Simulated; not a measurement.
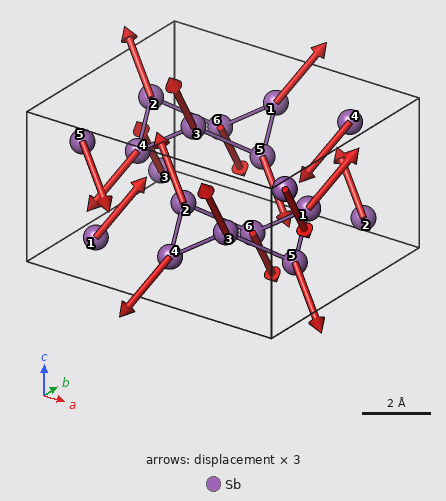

This is a relaxation of solid Sb (a generated structure, set up in R-3) (coarse preliminary run). The starting structure is drawn; red arrows show the displacements (the part carried along by the change of the cell is left out), magnified 3 times.

The picture is a ball-and-stick view of the conventional cell (3 times the calculation's cell), seen slightly off an axis. Lengths and directions refer to the drawn axes.

The calculation used DFT PBE, scalar-relativistic, plane waves, PAW. Set-up: plane-wave cutoff 420 eV; k-point mesh 6 × 6 × 6; occupations gaussian; smearing width 0.1 eV; no spin polarisation; cell and atoms relaxed; force threshold 0.04 eV/Å; at most 70 steps.

Question: Describe the change and its energy.

Answer: The largest moves relative to the cell, 0.80 Å, are those of Sb1, Sb2, Sb3, Sb4, Sb5 and Sb6. Sb3 goes roughly along [0 −1 2]. Cell: a = b 11.690 → 11.270 Å (−3.6 %), c 4.557 → 5.793 Å (+27.1 %). Volume +18.2 %. Near-neighbour distances that change, for instance: Sb1–Sb5 2.424 → 3.674 Å, Sb1–Sb4 3.566 → 2.882 Å, Sb1–Sb2 3.512 → 2.919 Å. New near contacts form, among them: Sb1–Sb2 (3.51 → 2.92 Å), Sb1–Sb3 (3.51 → 2.92 Å), Sb1–Sb4 (3.57 → 2.88 Å), Sb2–Sb3 (3.51 → 2.92 Å). Near contacts open, among them: Sb1–Sb5 (2.42 → 3.67 Å), Sb1–Sb6 (2.42 → 3.67 Å), Sb2–Sb4 (2.42 → 3.67 Å), Sb2–Sb6 (2.42 → 3.67 Å). The space group stays R-3 (No. 148). The energy falls by 7.799 eV per cell of the calculation in 13 accepted moves (15 points after the start). Largest force component: 5.1 eV/Å at the start, 0.029 eV/Å at the end. The pressure goes from 23.43 to 0.01 GPa. At 2 points the geometry stayed and the basis and grid were re-selected for the new cell (energy shift of 73.2 meV per cell of the calculation at most each time).

Time and hardware: a run of the PBE cell relaxation behind this (6 atoms in its input) took 13 min of wall time on one thread of Arm Neoverse N1, with a peak memory of 0.67 GiB. The command was `dft run input.yaml --threads 1 --pin off --max-ram 2560MiB --backend cpu --events-out ev --progress --plain --runs-dir out`. The host was shared, and the program was a development build.
